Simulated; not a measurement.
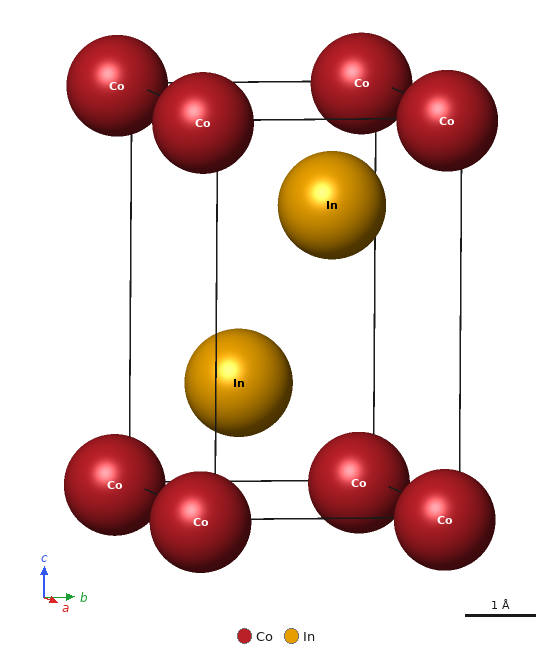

We look at a spheres-only model of the crystal slightly off an axis. Lines trace the edges of the cell (the run's own, in a reduced setting). Some neighbours outside the box are added.

```xyz
3
Lattice="1.7056 3.0381 -0.0313 3.5274 -0.0671 -0.0692 0.1163 -0.0064 -5.8075" Properties=species:S:1:pos:R:3 pbc="T T T"
Co    3.4410   -0.0200   -5.8451
In    3.2998    1.9896   -4.4362
In    1.7368    0.8567   -1.6259
```

Method used: DFT, PAW plane waves, PBE+U, spin-orbit. It ran with a kinetic-energy cutoff of 420 eV, k-points about 0.36 Å⁻¹ apart, Fermi-Dirac smearing of 0.1 eV, U_eff = 2.45 eV on Co d, spinor wavefunctions. The state is ferromagnetic.

### How charged are the atoms, by the Bader scheme?

In +0.17 e; Co -0.34 e.

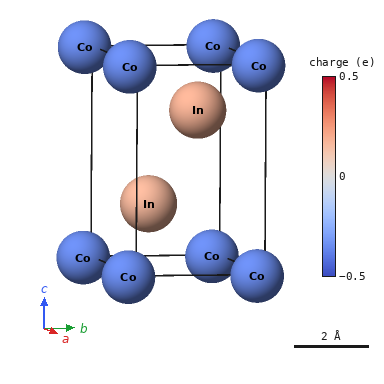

The atoms coloured by those charges.

Provenance: a generated cell, made by substituting some atoms of a known structure, with the atoms shaken; not relaxed. The program was used for an electronic-structure calculation on it.

At this level of theory the run's own cell isn't at rest (compressed, at 9 GPa and force components up to 2.1 eV/Å), so its distances can differ from those at equilibrium, the more so the softer the solid, and its magnetic state may change on relaxation.

Run time: the run behind this (3 atoms in its input) needed 2.2 min of wall time on 2 threads (processor not recorded). The program was a development build.
